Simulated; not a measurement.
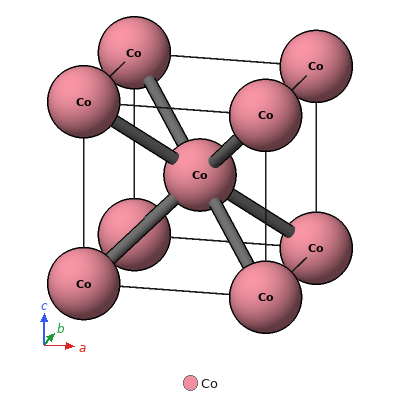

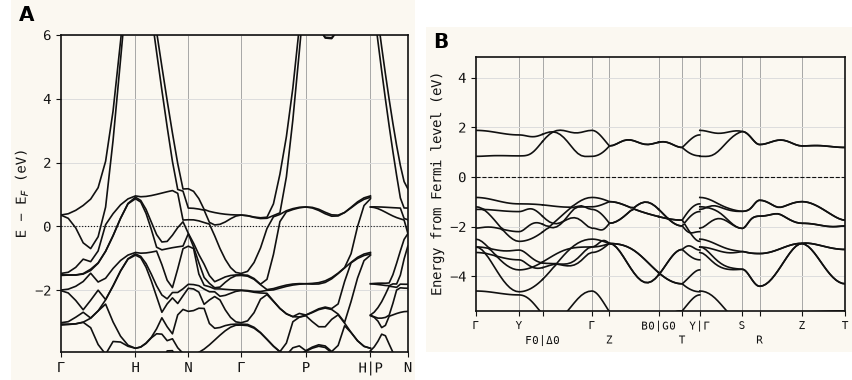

The first picture shows a structure, the second two computed band structures of different materials (energies from the Fermi level, put mid-gap where there is a gap). The structure was calculated with DFT PBE, spin-orbit coupling, plane waves, PAW.

> Which plot belongs to the structure shown?

A. The structure is Co, space group Im-3m (No. 229), 1 atom in the cell, bcc type, and the calculation gives a metal. The other plot: B is Br, space group Cmce (No. 64), 4 atoms in the cell, solid type (r2SCAN, gap 1.7 eV).

Time and hardware: of two timed runs behind this, the shorter took 21 s of wall time and the longer 74 s, on 4 to 8 threads (processor not recorded). The program was a development build.
